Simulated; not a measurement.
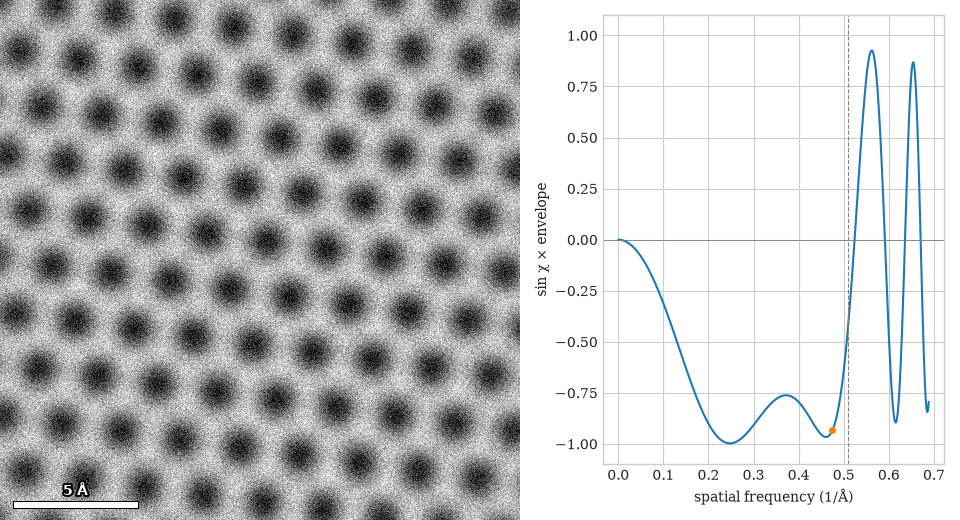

HRTEM-like image of Al (Pm-3n, No. 223) along [111]. Simulated in the weak-phase-object approximation with neutral-atom potentials: 300 kV, Cs = 1.00 mm, defocus −532 Å (negative is underfocus), defocus spread 20 Å, aperture 0.51 1/Å. Shot noise was added. Structure used: the input geometry of an electronic-structure calculation (not necessarily at equilibrium); the starting structure was generated, so it need not be a known form of this composition.

The plot gives the contrast transfer function, the aperture (dashed) and the crystal's spatial frequencies that carry visible contrast (dots).

**What point resolution do these settings give, and which lattice spacings pass?**

About 2.0 Å (0.66 |Cs|^(1/4) λ^(3/4) with λ = 0.0197 Å). The spacings that carry visible contrast are {211} at 2.11 Å. Columns 1.05 Å apart are closer than that and merge.

**Do the atom columns appear dark or bright, and why?**

Dark. With positive Cs and underfocus sin χ is negative over the pass band, so the strongest columns (Al) come out darker than the background.

The run behind this (8 atoms in its input) needed 0.85 s of wall time on 4 threads of Arm Neoverse V1, with a peak memory of 0.38 GiB. The command was `dft run input.yaml --threads 4 --pin off --max-ram 8192MiB --backend cpu --events-out ev --progress --plain --runs-dir out`. The host was shared with other jobs. The program was a development build.
